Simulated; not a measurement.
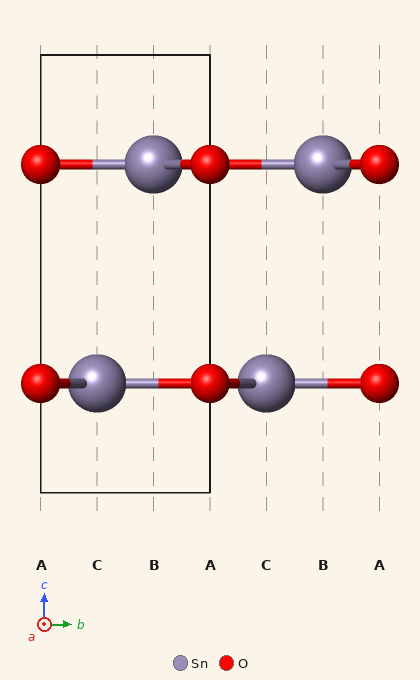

The picture looks along a close-packed row of the hexagonal mesh; c points upwards. The dashed lines mark the three columns A (0, 0), B (1/3, 2/3) and C (2/3, 1/3). The sequence starts with the first layer at or above the cell's origin.

The compound is SnO, taken as the end point of a relaxation with DFT PBE, scalar-relativistic, plane waves, PAW; the starting structure was generated, so it need not be a known form of this composition.

Read off the stacking sequence over one period.

Answer. O(A)+Sn(C) – O(A)+Sn(B) (two layers in 8.73 Å).

How are the O layers alone stacked?

Answer. O layers alone: AA, a sequence in which some neighbouring layers lie directly above each other.

Which positions between or in the O layers do the other atoms fill?

Answer. Sn: two in-plane triangular sites (per hexagonal cell). Two of the two gaps between O layers are empty, 4.37 Å wide.

Cost: the PBE cell relaxation behind this (4 atoms in its input) took 48 s (wall time) on one thread of Intel Xeon Platinum 8488C (Sapphire Rapids), with a peak memory of 0.49 GiB. The host was shared with other jobs. The program was a development build.
